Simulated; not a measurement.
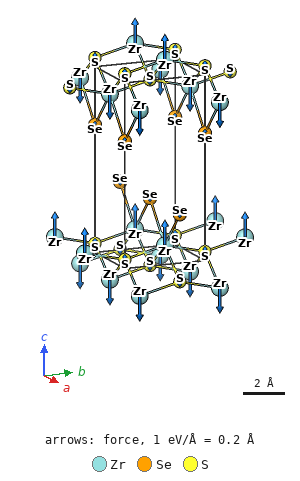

Starting geometry of crystalline ZrSeS (built on the AlClO-59 type type) with the computed forces as blue arrows. Style: ball-and-stick. Shown: the cell of the calculation, slightly off an axis.

All numbers below come from DFT, PBEsol, plane waves, PAW.

The input:
```yaml
crystal:
  lattice:
    - [3.7384236, 0.0, 0.0]
    - [0.0, 4.30676429, 0.0]
    - [0.0, 0.0, 9.43220113]
  atoms:
    - { symbol: Zr, position: [0.5, 0.0, 0.89637342] }
    - { symbol: Zr, position: [0.0, 0.5, 0.10362658] }
    - { symbol: Se, position: [0.0, 0.0, 0.68555088] }
    - { symbol: Se, position: [0.5, 0.5, 0.31444912] }
    - { symbol: S, position: [0.5, 0.5, 0.95138875] }
    - { symbol: S, position: [0.0, 0.0, 0.04861125] }
kpoints:
  mp_grid: { grid: [6, 6, 2] }
hamiltonian:
  xc: pbesol
scf:
  occupations: { method: fermi_dirac, width: 0.03 }
relax:
  f_tol: 0.01
  cell: {}
  max_steps: 120
```

Command:
```bash
dft run input.yaml --threads 2 --pin off --max-ram 2211MiB --backend cpu --events-out ev --progress --plain --runs-dir out
```

> What follows when this structure is relaxed?

It isn't relaxed: the largest force vector, on Zr atoms, is 6.64 eV/Å. The final displacements follow the starting forces only in part (cosine between the two patterns 0.58). The energy falls by 5.125 eV per cell of the calculation in 15 accepted moves (17 points after the start). The largest force component goes from 6.6 to 0.0065 eV/Å. Pressure: 21.59 GPa at the start and 0.01 GPa at the end. The SCF was repeated twice at an unchanged geometry on a basis and grid sized afresh for the cell, which shifted the energy by 6.9 meV per cell of the calculation at most. The largest moves relative to the cell, 0.40 Å, are those of Se3 and Se4. Se3 goes along −c. Largest moves by element: Se 0.40 Å, Zr 0.38 Å, S 0.32 Å. The volume changes by +0.1 %, with a 3.738 → 3.683 Å (−1.5 %), b 4.307 → 5.041 Å (+17.0 %), c 9.432 → 8.191 Å (−13.2 %). Some distances before and after: Zr1–Zr2 3.457 → 3.970 Å, Zr1–S5 2.215 → 2.572 Å, Zr1–S6 2.357 → 2.676 Å, Zr1–Se3 2.729 → 2.542 Å. Bond angles that change, for instance: S6–Zr1–S6 104.9° → 86.9°, Zr1–S6–Zr1 104.9° → 86.9°, Se3–Zr1–Se3 86.5° → 92.8°. The space group stays Pmmn (No. 59).

Time and hardware: the PBEsol relaxation behind this (6 atoms in its input) needed 3.7 min on 2 threads of Intel Xeon at 2.5 GHz (Skylake/Cascade Lake), with a peak memory of 0.56 GiB. The host was shared with other jobs. The program was a development build.
